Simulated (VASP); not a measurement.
# Geometry relaxation of In₂GaAs₃ (part 1 of 5)

- system: In₂GaAs₃ (P3m1, 6 atoms in the cell)
- method: Kohn-Sham DFT of a periodic cell, PBE, VASP PAW PBE potentials, recommended, no spin polarisation (VASP 6.6.1)

The structure was made by swapping elements on the sites of another compound; it need not be a known phase. The run did not end well.

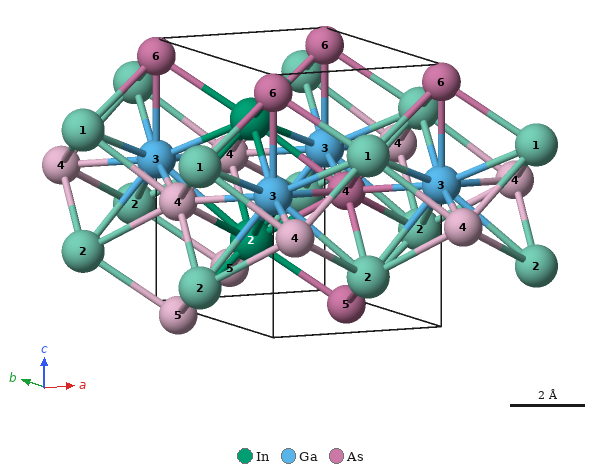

Fig. 1: The structure as given in the input (ball-and-stick view of the cell of the calculation, seen at an oblique angle; neighbours outside the cell are drawn fainter; atoms are numbered from 1 in the order of the input). An atom can appear more than once, as a periodic image.

### What the run reported

```tsv
quantity	value
outcome	not converged
space group (tolerance 0.01 Å)	P3m1 (156)
electrons treated	54
free energy	−21.4372 eV
gap on the k-point mesh	none (metallic)
pressure	1.09 GPa
final volume	144.12 Å³
largest force (length of the vector) at the end	0.574 eV/Å
final cell	a = 4.388 Å, b = 4.388 Å, c = 8.644 Å, α = 90.00°, β = 90.00°, γ = 120.00°
hardware	1 thread of Intel Xeon (Sapphire Rapids), 360 GiB of memory available, shared host
wall time	6.5 min
peak memory	0.21 GiB
```

The run did not converge. Its last values aren't those of a finished run.

### INCAR
```
SYSTEM = In2GaAs3
ALGO     = Fast           ! electronic algorithm
EDIFF    = 1E-4           ! SCF threshold, eV
EDIFFG   = -0.08          ! ionic threshold
ENCUT    = 520            ! plane-wave cutoff, eV
GGA      = PE             ! functional
IBRION   = 2              ! ionic algorithm
ISIF     = 3              ! what is computed and relaxed
ISMEAR   = 0              ! smearing method
LASPH    = .True.         ! aspherical terms in the spheres
LCHARG   = .False.        ! write CHGCAR
LREAL    = .False.        ! projectors in reciprocal space
LWAVE    = .False.        ! write WAVECAR
NELM     = 60             ! most SCF steps
NSW      = 24             ! ionic steps
PREC     = Normal         ! precision mode
SIGMA    = 0.15           ! smearing width, eV
```

### KPOINTS
```
k-points
0
Gamma
  4 4 2
  0 0 0
```

### POSCAR
```
In2GaAs3
1.0
    4.7162855300      0.0000000000      0.0000000000
   -2.3581427700      4.0844230800      0.0000000000
    0.0000000000      0.0000000000      7.4984040300
In Ga As
2 1 3
Direct
    0.3333333300      0.6666666700      0.7252560300
    0.3333333300      0.6666666700      0.2633930100
    0.0000000000      0.0000000000      0.5406630000
    0.6666666700      0.3333333300      0.4851250100
    0.6666666700      0.3333333300      0.0527330000
    0.0000000000      0.0000000000      0.9328299800
```

Run as:
```bash
cat potpaw_PBE.64/In_d/POTCAR potpaw_PBE.64/Ga_d/POTCAR potpaw_PBE.64/As/POTCAR > POTCAR
mpirun -np 1 vasp_std > vasp.out
```

### OSZICAR
```
N       E                     dE             d eps       ncg     rms          rms(c)
DAV:   1     0.456672747791E+03    0.45667E+03   -0.24772E+04   512   0.211E+03
DAV:   2     0.349896014496E+02   -0.42168E+03   -0.41606E+03   544   0.513E+02
DAV:   3    -0.187271619266E+02   -0.53717E+02   -0.53050E+02   640   0.176E+02
DAV:   4    -0.210844033453E+02   -0.23572E+01   -0.23488E+01   584   0.380E+01
DAV:   5    -0.211839202827E+02   -0.99517E-01   -0.99428E-01   800   0.768E+00    0.438E+00
RMM:   6    -0.210114539474E+02    0.17247E+00   -0.34896E-01   590   0.422E+00    0.246E+00
RMM:   7    -0.209947658600E+02    0.16688E-01   -0.21115E-01   599   0.198E+00    0.720E-01
RMM:   8    -0.209932910364E+02    0.14748E-02   -0.33472E-02   660   0.157E+00    0.229E-01
RMM:   9    -0.209932025055E+02    0.88531E-04   -0.11191E-02   676   0.688E-01    0.996E-02
RMM:  10    -0.209934562525E+02   -0.25375E-03   -0.38296E-03   631   0.355E-01    0.549E-02
RMM:  11    -0.209936237920E+02   -0.16754E-03   -0.18056E-03   501   0.211E-01    0.308E-02
RMM:  12    -0.209937001995E+02   -0.76408E-04   -0.91295E-04   398   0.155E-01
   1 F= -.20993700E+02 E0= -.20970484E+02  d E =-.209937E+02
       N       E                     dE             d eps       ncg     rms          rms(c)
DAV:   1    -0.211012491179E+02   -0.10763E+00   -0.16190E+01   696   0.238E+01    0.232E+00
RMM:   2    -0.210770313915E+02    0.24218E-01   -0.65824E-01   628   0.671E+00    0.101E+00
RMM:   3    -0.210742059281E+02    0.28255E-02   -0.23618E-01   695   0.354E+00    0.488E-01
RMM:   4    -0.210787435935E+02   -0.45377E-02   -0.56013E-02   789   0.154E+00    0.601E-01
RMM:   5    -0.210795311273E+02   -0.78753E-03   -0.71839E-03   755   0.598E-01    0.786E-01
RMM:   6    -0.210790737167E+02    0.45741E-03   -0.42141E-03   655   0.624E-01    0.403E-01
RMM:   7    -0.210789076402E+02    0.16608E-03   -0.11055E-03   545   0.329E-01    0.303E-01
RMM:   8    -0.210789103952E+02   -0.27550E-05   -0.52654E-04   405   0.176E-01
   2 F= -.21078910E+02 E0= -.21057439E+02  d E =-.852102E-01
       N       E                     dE             d eps       ncg     rms          rms(c)
DAV:   1    -0.215095577017E+02   -0.43065E+00   -0.14860E+02   672   0.687E+01    0.707E+00
RMM:   2    -0.212017267208E+02    0.30783E+00   -0.57271E+00   626   0.202E+01    0.300E+00
RMM:   3    -0.211771306724E+02    0.24596E-01   -0.20094E+00   669   0.104E+01    0.137E+00
RMM:   4    -0.212270847711E+02   -0.49954E-01   -0.60237E-01   785   0.558E+00    0.176E+00
RMM:   5    -0.212347234857E+02   -0.76387E-02   -0.73720E-02   804   0.191E+00    0.221E+00
RMM:   6    -0.212309296299E+02    0.37939E-02   -0.27437E-02   639   0.153E+00    0.157E+00
RMM:   7    -0.212313524095E+02   -0.42278E-03   -0.12991E-02   763   0.857E-01    0.126E+00
RMM:   8    -0.212312223919E+02    0.13002E-03   -0.34293E-03   657   0.389E-01    0.115E+00
RMM:   9    -0.212310740704E+02    0.14832E-03   -0.12483E-03   471   0.240E-01    0.969E-01
RMM:  10    -0.212305656292E+02    0.50844E-03   -0.12329E-03   525   0.317E-01    0.522E-01
RMM:  11    -0.212305264273E+02    0.39202E-04   -0.39510E-04   355   0.145E-01
   3 F= -.21230526E+02 E0= -.21212413E+02  d E =-.236826E+00
       N       E                     dE             d eps       ncg     rms          rms(c)
DAV:   1    -0.212875248471E+02   -0.56959E-01   -0.43438E+00   816   0.133E+01    0.111E+00
RMM:   2    -0.212666548766E+02    0.20870E-01   -0.75671E-02   618   0.291E+00    0.543E-01
RMM:   3    -0.212614682928E+02    0.51866E-02   -0.24753E-02   621   0.148E+00    0.144E-01
RMM:   4    -0.212620214260E+02   -0.55313E-03   -0.10448E-02   722   0.787E-01    0.120E-01
RMM:   5    -0.212621754137E+02   -0.15399E-03   -0.18678E-03   599   0.336E-01    0.128E-01
RMM:   6    -0.212622272750E+02   -0.51861E-04   -0.47008E-04   386   0.175E-01
   4 F= -.21262227E+02 E0= -.21244694E+02  d E =-.317008E-01
       N       E                     dE             d eps       ncg     rms          rms(c)
DAV:   1    -0.213983413990E+02   -0.13617E+00   -0.18525E+01   792   0.285E+01    0.196E+00
RMM:   2    -0.213264801497E+02    0.71861E-01   -0.28830E-01   615   0.574E+00    0.933E-01
RMM:   3    -0.213068095539E+02    0.19671E-01   -0.93370E-02   618   0.293E+00    0.237E-01
RMM:   4    -0.213088525640E+02   -0.20430E-02   -0.39433E-02   734   0.152E+00    0.190E-01
RMM:   5    -0.213093584145E+02   -0.50585E-03   -0.62848E-03   758   0.607E-01    0.211E-01
RMM:   6    -0.213095031963E+02   -0.14478E-03   -0.14913E-03   555   0.254E-01    0.258E-01
RMM:   7    -0.213094100476E+02    0.93149E-04   -0.82106E-04   463   0.247E-01
   5 F= -.21309410E+02 E0= -.21292386E+02  d E =-.788836E-01
       N       E                     dE             d eps       ncg     rms          rms(c)
DAV:   1    -0.216582333166E+02   -0.34873E+00   -0.79300E+01   784   0.637E+01    0.373E+00
RMM:   2    -0.214051250797E+02    0.25311E+00   -0.12330E+00   614   0.122E+01    0.180E+00
RMM:   3    -0.213313589841E+02    0.73766E-01   -0.39354E-01   626   0.625E+00    0.453E-01
RMM:   4    -0.213389178988E+02   -0.75589E-02   -0.14500E-01   734   0.295E+00    0.285E-01
RMM:   5    -0.213402543267E+02   -0.13364E-02   -0.22096E-02   781   0.119E+00    0.270E-01
RMM:   6    -0.213402788051E+02   -0.24478E-04   -0.45253E-03   670   0.565E-01    0.147E-01
RMM:   7    -0.213404062943E+02   -0.12749E-03   -0.26021E-03   616   0.343E-01    0.546E-02
RMM:   8    -0.213404860898E+02   -0.79795E-04   -0.96114E-04   439   0.200E-01
   6 F= -.21340486E+02 E0= -.21323318E+02  d E =-.109960E+00
       N       E                     dE             d eps       ncg     rms          rms(c)
DAV:   1    -0.213455413480E+02   -0.51351E-02   -0.10144E+00   792   0.586E+00    0.500E-01
RMM:   2    -0.213413414408E+02    0.41999E-02   -0.18091E-02   607   0.131E+00    0.236E-01
RMM:   3    -0.213403318006E+02    0.10096E-02   -0.68360E-03   628   0.689E-01    0.612E-02
RMM:   4    -0.213404447573E+02   -0.11296E-03   -0.20635E-03   617   0.351E-01    0.601E-02
RMM:   5    -0.213404683650E+02   -0.23608E-04   -0.34974E-04   353   0.175E-01
   7 F= -.21340468E+02 E0= -.21323027E+02  d E =-.109942E+00
       N       E                     dE             d eps       ncg     rms          rms(c)
DAV:   1    -0.213420335923E+02   -0.15888E-02   -0.30875E-01   808   0.334E+00    0.258E-01
RMM:   2    -0.213408920952E+02    0.11415E-02   -0.49239E-03   608   0.697E-01    0.122E-01
RMM:   3    -0.213406076907E+02    0.28440E-03   -0.18099E-03   566   0.363E-01    0.311E-02
RMM:   4    -0.213406250424E+02   -0.17352E-04   -0.56833E-04   378   0.203E-01
   8 F= -.21340625E+02 E0= -.21323338E+02  d E =-.110099E+00
       N       E                     dE             d eps       ncg     rms          rms(c)
DAV:   1    -0.213523912607E+02   -0.11784E-01   -0.94222E-01   808   0.682E+00    0.514E-01
RMM:   2    -0.213471720898E+02    0.52192E-02   -0.18348E-02   611   0.144E+00    0.214E-01
RMM:   3    -0.213463122603E+02    0.85983E-03   -0.60650E-03   588   0.740E-01    0.446E-02
RMM:   4    -0.213464794139E+02   -0.16715E-03   -0.25145E-03   555   0.369E-01    0.528E-02
RMM:   5    -0.213465101048E+02   -0.30691E-04   -0.37841E-04   351   0.189E-01
   9 F= -.21346510E+02 E0= -.21328972E+02  d E =-.588506E-02
       N       E                     dE             d eps       ncg     rms          rms(c)
DAV:   1    -0.213505409726E+02   -0.40616E-02   -0.24527E-01   816   0.341E+00    0.248E-01
RMM:   2    -0.213491901520E+02    0.13508E-02   -0.47251E-03   597   0.720E-01    0.105E-01
RMM:   3    -0.213489310433E+02    0.25911E-03   -0.15472E-03   489   0.374E-01    0.305E-02
RMM:   4    -0.213489553284E+02   -0.24285E-04   -0.61347E-04   376   0.207E-01
  10 F= -.21348955E+02 E0= -.21331297E+02  d E =-.833029E-02
       N       E                     dE             d eps       ncg     rms          rms(c)
DAV:   1    -0.213588184718E+02   -0.98874E-02   -0.97913E-01   800   0.690E+00    0.498E-01
RMM:   2    -0.213535501003E+02    0.52684E-02   -0.18946E-02   611   0.146E+00    0.203E-01
RMM:   3    -0.213526914154E+02    0.85868E-03   -0.63629E-03   594   0.756E-01    0.469E-02
RMM:   4    -0.213528771231E+02   -0.18571E-03   -0.27064E-03   565   0.379E-01    0.620E-02
RMM:   5    -0.213529120568E+02   -0.34934E-04   -0.41014E-04   357   0.197E-01
  11 F= -.21352912E+02 E0= -.21335020E+02  d E =-.122870E-01
       N       E                     dE             d eps       ncg     rms          rms(c)
DAV:   1    -0.213804934093E+02   -0.27616E-01   -0.39657E+00   808   0.141E+01    0.984E-01
RMM:   2    -0.213595010698E+02    0.20992E-01   -0.73390E-02   615   0.293E+00    0.401E-01
RMM:   3    -0.213560767690E+02    0.34243E-02   -0.23496E-02   616   0.147E+00    0.921E-02
RMM:   4    -0.213567141903E+02   -0.63742E-03   -0.95881E-03   709   0.710E-01    0.113E-01
RMM:   5    -0.213568685260E+02   -0.15434E-03   -0.16507E-03   574   0.318E-01    0.143E-01
RMM:   6    -0.213568724429E+02   -0.39169E-05   -0.41980E-04   367   0.179E-01
  12 F= -.21356872E+02 E0= -.21338562E+02  d E =-.162474E-01
       N       E                     dE             d eps       ncg     rms          rms(c)
DAV:   1    -0.213627929393E+02   -0.59244E-02   -0.90325E-01   792   0.636E+00    0.792E-01
RMM:   2    -0.213562717232E+02    0.65212E-02   -0.21394E-02   610   0.150E+00    0.384E-01
RMM:   3    -0.213553055360E+02    0.96619E-03   -0.83529E-03   604   0.799E-01    0.631E-02
RMM:   4    -0.213555333349E+02   -0.22780E-03   -0.28569E-03   658   0.396E-01    0.476E-02
RMM:   5    -0.213555582536E+02   -0.24919E-04   -0.38317E-04   361   0.164E-01
  13 F= -.21355558E+02 E0= -.21337407E+02  d E =-.149332E-01
       N       E                     dE             d eps       ncg     rms          rms(c)
DAV:   1    -0.213587744617E+02   -0.32411E-02   -0.37810E-01   808   0.422E+00    0.322E-01
RMM:   2    -0.213567576447E+02    0.20168E-02   -0.73188E-03   600   0.902E-01    0.132E-01
RMM:   3    -0.213564461164E+02    0.31153E-03   -0.23699E-03   537   0.461E-01    0.228E-02
RMM:   4    -0.213565004150E+02   -0.54299E-04   -0.88085E-04   390   0.233E-01
  14 F= -.21356500E+02 E0= -.21338230E+02  d E =-.158754E-01
       N       E                     dE             d eps       ncg     rms          rms(c)
DAV:   1    -0.213670028685E+02   -0.10557E-01   -0.76187E-01   592   0.482E+00    0.529E-01
RMM:   2    -0.213643432835E+02    0.26596E-02   -0.24405E-02   598   0.140E+00    0.294E-01
RMM:   3    -0.213628944009E+02    0.14489E-02   -0.11673E-02   664   0.745E-01    0.112E-01
RMM:   4    -0.213630149987E+02   -0.12060E-03   -0.20331E-03   643   0.353E-01    0.106E-01
RMM:   5    -0.213630392518E+02   -0.24253E-04   -0.40930E-04   388   0.163E-01
  15 F= -.21363039E+02 E0= -.21344548E+02  d E =-.653884E-02
       N       E                     dE             d eps       ncg     rms          rms(c)
DAV:   1    -0.214185362197E+02   -0.55521E-01   -0.68765E+00   584   0.144E+01    0.165E+00
RMM:   2    -0.213940383321E+02    0.24498E-01   -0.21867E-01   601   0.409E+00    0.898E-01
RMM:   3    -0.213804203129E+02    0.13618E-01   -0.94264E-02   657   0.214E+00    0.305E-01
RMM:   4    -0.213816780547E+02   -0.12577E-02   -0.19699E-02   769   0.104E+00    0.309E-01
RMM:   5    -0.213819673672E+02   -0.28931E-03   -0.35098E-03   662   0.412E-01    0.259E-01
RMM:   6    -0.213820430326E+02   -0.75665E-04   -0.13516E-03   520   0.324E-01    0.208E-01
RMM:   7    -0.213819338440E+02    0.10919E-03   -0.70910E-04   489   0.246E-01    0.134E-02
RMM:   8    -0.213819490726E+02   -0.15229E-04   -0.28772E-04   345   0.121E-01
  16 F= -.21381949E+02 E0= -.21362702E+02  d E =-.254487E-01
       N       E                     dE             d eps       ncg     rms          rms(c)
DAV:   1    -0.215446514036E+02   -0.16272E+00   -0.27742E+01   592   0.289E+01    0.333E+00
RMM:   2    -0.214516822830E+02    0.92969E-01   -0.94230E-01   603   0.840E+00    0.177E+00
RMM:   3    -0.214032126700E+02    0.48470E-01   -0.37230E-01   656   0.420E+00    0.678E-01
RMM:   4    -0.214064388434E+02   -0.32262E-02   -0.72206E-02   768   0.192E+00    0.671E-01
RMM:   5    -0.214072290832E+02   -0.79024E-03   -0.11797E-02   763   0.782E-01    0.359E-01
RMM:   6    -0.214069642195E+02    0.26486E-03   -0.39893E-03   656   0.415E-01    0.953E-02
RMM:   7    -0.214070543796E+02   -0.90160E-04   -0.14609E-03   486   0.244E-01    0.424E-02
RMM:   8    -0.214071003072E+02   -0.45928E-04   -0.66084E-04   394   0.150E-01
  17 F= -.21407100E+02 E0= -.21384386E+02  d E =-.505999E-01
       N       E                     dE             d eps       ncg     rms          rms(c)
DAV:   1    -0.220196067085E+02   -0.61255E+00   -0.11717E+02   672   0.608E+01    0.640E+00
RMM:   2    -0.215777647872E+02    0.44184E+00   -0.30870E+00   597   0.147E+01    0.349E+00
RMM:   3    -0.213411204699E+02    0.23664E+00   -0.10882E+00   630   0.763E+00    0.955E-01
RMM:   4    -0.213535984437E+02   -0.12478E-01   -0.29589E-01   739   0.424E+00    0.856E-01
RMM:   5    -0.213582075037E+02   -0.46091E-02   -0.50472E-02   791   0.166E+00    0.766E-01
RMM:   6    -0.213594975068E+02   -0.12900E-02   -0.11637E-02   709   0.813E-01    0.248E-01
RMM:   7    -0.213594074850E+02    0.90022E-04   -0.52482E-03   669   0.488E-01    0.620E-02
RMM:   8    -0.213595737106E+02   -0.16623E-03   -0.22230E-03   528   0.278E-01    0.447E-02
RMM:   9    -0.213596672317E+02   -0.93521E-04   -0.11470E-03   428   0.181E-01    0.562E-02
RMM:  10    -0.213597121187E+02   -0.44887E-04   -0.59553E-04   385   0.131E-01
  18 F= -.21359712E+02 E0= -.21343931E+02  d E =-.321170E-02
       N       E                     dE             d eps       ncg     rms          rms(c)
DAV:   1    -0.220269431824E+02   -0.66728E+00   -0.88703E+01   704   0.648E+01    0.550E+00
RMM:   2    -0.216092396491E+02    0.41770E+00   -0.17696E+00   604   0.135E+01    0.307E+00
RMM:   3    -0.214017905796E+02    0.20745E+00   -0.61565E-01   626   0.650E+00    0.800E-01
RMM:   4    -0.214070256056E+02   -0.52350E-02   -0.18123E-01   744   0.314E+00    0.789E-01
RMM:   5    -0.214093376443E+02   -0.23120E-02   -0.28565E-02   782   0.123E+00    0.725E-01
RMM:   6    -0.214102359299E+02   -0.89829E-03   -0.10768E-02   622   0.828E-01    0.388E-01
RMM:   7    -0.214095132668E+02    0.72266E-03   -0.52507E-03   647   0.606E-01    0.757E-02
RMM:   8    -0.214097351199E+02   -0.22185E-03   -0.26066E-03   595   0.288E-01    0.534E-02
RMM:   9    -0.214098350759E+02   -0.99956E-04   -0.11081E-03   428   0.190E-01    0.552E-02
RMM:  10    -0.214098900980E+02   -0.55022E-04   -0.60942E-04   369   0.112E-01
  19 F= -.21409890E+02 E0= -.21387464E+02  d E =-.533897E-01
       N       E                     dE             d eps       ncg     rms          rms(c)
DAV:   1    -0.215198057837E+02   -0.10997E+00   -0.21059E+01   584   0.256E+01    0.287E+00
RMM:   2    -0.214403643668E+02    0.79441E-01   -0.65800E-01   602   0.721E+00    0.155E+00
RMM:   3    -0.213992693956E+02    0.41095E-01   -0.24705E-01   637   0.354E+00    0.489E-01
RMM:   4    -0.214023071201E+02   -0.30377E-02   -0.63762E-02   767   0.184E+00    0.501E-01
RMM:   5    -0.214031300010E+02   -0.82288E-03   -0.95728E-03   746   0.687E-01    0.433E-01
RMM:   6    -0.214033274251E+02   -0.19742E-03   -0.35545E-03   616   0.499E-01    0.265E-01
RMM:   7    -0.214031605263E+02    0.16690E-03   -0.18000E-03   543   0.356E-01    0.348E-02
RMM:   8    -0.214032175838E+02   -0.57058E-04   -0.83205E-04   436   0.181E-01
  20 F= -.21403218E+02 E0= -.21384919E+02  d E =-.467172E-01
       N       E                     dE             d eps       ncg     rms          rms(c)
DAV:   1    -0.214671246578E+02   -0.63964E-01   -0.10702E+01   584   0.200E+01    0.211E+00
RMM:   2    -0.214308079195E+02    0.36317E-01   -0.36617E-01   605   0.526E+00    0.114E+00
RMM:   3    -0.214093812818E+02    0.21427E-01   -0.13765E-01   643   0.281E+00    0.437E-01
RMM:   4    -0.214105985685E+02   -0.12173E-02   -0.31347E-02   775   0.128E+00    0.418E-01
RMM:   5    -0.214108067606E+02   -0.20819E-03   -0.53198E-03   677   0.500E-01    0.221E-01
RMM:   6    -0.214107122897E+02    0.94471E-04   -0.16533E-03   535   0.278E-01    0.770E-02
RMM:   7    -0.214107435685E+02   -0.31279E-04   -0.74638E-04   417   0.195E-01
  21 F= -.21410744E+02 E0= -.21389144E+02  d E =-.542432E-01
       N       E                     dE             d eps       ncg     rms          rms(c)
DAV:   1    -0.214188230776E+02   -0.81108E-02   -0.39897E-01   720   0.376E+00    0.418E-01
RMM:   2    -0.214158814554E+02    0.29416E-02   -0.74753E-03   597   0.854E-01    0.231E-01
RMM:   3    -0.214146515596E+02    0.12299E-02   -0.33028E-03   617   0.439E-01    0.537E-02
RMM:   4    -0.214146606343E+02   -0.90747E-05   -0.94237E-04   521   0.242E-01
  22 F= -.21414661E+02 E0= -.21393338E+02  d E =-.391707E-02
       N       E                     dE             d eps       ncg     rms          rms(c)
DAV:   1    -0.214604613536E+02   -0.45810E-01   -0.36619E+00   672   0.115E+01    0.120E+00
RMM:   2    -0.214353566049E+02    0.25105E-01   -0.71208E-02   598   0.265E+00    0.662E-01
RMM:   3    -0.214246343698E+02    0.10722E-01   -0.29859E-02   619   0.137E+00    0.162E-01
RMM:   4    -0.214248716271E+02   -0.23726E-03   -0.88705E-03   725   0.722E-01    0.131E-01
RMM:   5    -0.214249790900E+02   -0.10746E-03   -0.17516E-03   609   0.305E-01    0.113E-01
RMM:   6    -0.214249976634E+02   -0.18573E-04   -0.60688E-04   417   0.195E-01
  23 F= -.21424998E+02 E0= -.21404967E+02  d E =-.142541E-01
       N       E                     dE             d eps       ncg     rms          rms(c)
DAV:   1    -0.215675855909E+02   -0.14261E+00   -0.14807E+01   680   0.236E+01    0.234E+00
RMM:   2    -0.214756600390E+02    0.91926E-01   -0.30592E-01   596   0.543E+00    0.130E+00
RMM:   3    -0.214352248799E+02    0.40435E-01   -0.12822E-01   624   0.276E+00    0.301E-01
RMM:   4    -0.214364954663E+02   -0.12706E-02   -0.33770E-02   735   0.141E+00    0.242E-01
RMM:   5    -0.214369461012E+02   -0.45063E-03   -0.70060E-03   751   0.588E-01    0.196E-01
RMM:   6    -0.214370880538E+02   -0.14195E-03   -0.24840E-03   560   0.351E-01    0.553E-02
RMM:   7    -0.214371222888E+02   -0.34235E-04   -0.13692E-03   456   0.226E-01    0.257E-02
RMM:   8    -0.214371705474E+02   -0.48259E-04   -0.65002E-04   369   0.146E-01
  24 F= -.21437171E+02 E0= -.21418674E+02  d E =-.264270E-01
```

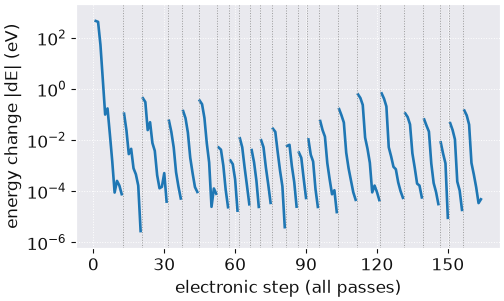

Fig. 2: Convergence of the self-consistent field: energy change |dE| against the electronic step. Each stretch between dotted lines is the SCF of one geometry step of a relaxation. The 24 ionic steps take 4 to 12 electronic steps each.
